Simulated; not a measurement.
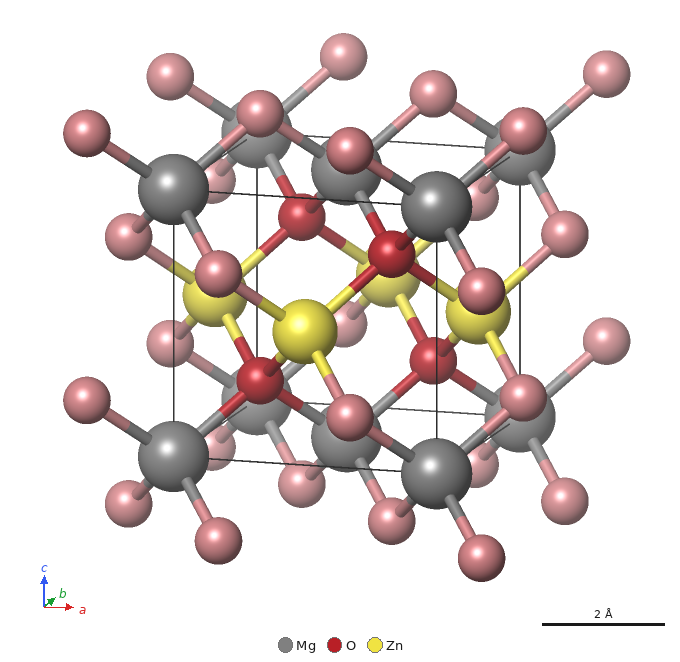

We look at a ball-and-stick model of the crystal slightly off an axis. The parallelepiped is the conventional unit cell. Atoms just outside the outline that bond to atoms inside are added, in fainter colours.

MgZnO$_{2}$, space group C222 (No. 21), a = 4.534 Å, b = 4.630 Å, c = 4.496 Å, α = 90.00°, β = 90.00°, γ = 90.00°. Its origin is a structure type filled with these elements by a generator (whether the compound takes this form wasn't checked). The cell was then strained or its atoms displaced on purpose. It was the input of a calculation with the program.

This one geometry was computed with an electronic-structure code (DFT, plane waves, PAW) at three levels of theory: PBE, r2SCAN and HSE06. It was relaxed with r2SCAN and then strained.

Q: Which level gives the highest pressure at this volume, and what does that say about its equilibrium volume?

A: Highest: PBE (4.9 GPa), which points to the largest equilibrium volume. Lowest, with the smallest volume: r2SCAN (0.0 GPa). Levels within 0.5 GPa of each other can't be told apart.

Q: How does the band gap change with the level of theory?

A: PBE: a gap of 1.98 eV, direct; r2SCAN: a gap of 2.49 eV, direct; HSE06: a gap of 3.67 eV, direct.

Q: Collect the results in a table.

A:
| level | cutoff (eV) | k-mesh of the run's cell | gap (eV) | pressure (GPa) |
| --- | --- | --- | --- | --- |
| PBE | 420 | 8×8×6 | 1.98 | 4.9 |
| r2SCAN | 500 | 8×8×6 | 2.49 | 0.0 |
| HSE06 | 420 | 6×6×4 | 3.67 | 0.8 |

Gaps are taken on the k-mesh, the band path or extra points of each run.

Wall times with 4 atoms in the input: PBE single point, 6.5 s; r2SCAN single point, 10 s; HSE06 single point, 1.7 min. They ran on 4 threads (processor not recorded). Launch command: `dft run input.yaml --threads 4 --pin off --max-ram 3686MiB --backend cpu --events-out ev --progress --plain --runs-dir out`. This isn't a like-for-like benchmark. The program was a development build.
